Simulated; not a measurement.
System: zincblende ZnSe, space group F-43m, 2 atoms in the primitive cell; at the first point, cubic a = 5.634 Å, relaxed at zero pressure beforehand. The cell is squeezed uniformly and kept in this structure, whether or not it stays the stable one. Level of theory: PBEsol, all-electron LAPW, no spin polarisation, no spin-orbit coupling, 11×11×11 k mesh, Fermi-Dirac smearing of 0.08 eV.

### How will the gap change from 0 GPa to 151 GPa?

The gap first widens from 1.24 eV to 2.20 eV at 24 GPa, then narrows to 0.84 eV at 151 GPa.

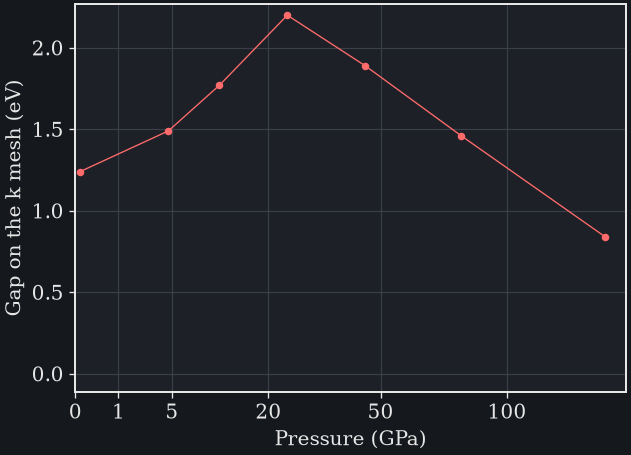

Smallest gap on the k mesh (the pressure axis goes as the square root).

| pressure | gap (eV) | V/V0 |
| --- | --- | --- |
| 0 GPa | 1.24 | 1.00 |
| 5 GPa | 1.49 | 0.94 |
| 11 GPa | 1.77 | 0.88 |
| 24 GPa | 2.20 | 0.80 |
| 45 GPa | 1.89 | 0.72 |
| 80 GPa | 1.46 | 0.64 |
| 151 GPa | 0.84 | 0.55 |

Spin-orbit coupling is left out, which matters for Se. LDA, GGA and most meta-GGA functionals understate gaps. A mesh with an odd division misses points of the zone boundary, where band edges can lie.

Cost: 7 timed runs behind this (inputs of 2 atoms) took 34 to 53 s of wall time each (median 38 s), on one thread of Arm Neoverse V1. Launch command: `dft run input.yaml --threads 1 --pin off --max-ram 2048MiB --backend cpu --events-out ev --progress --plain --runs-dir out`. The hosts were shared with other jobs. The program was a development build.
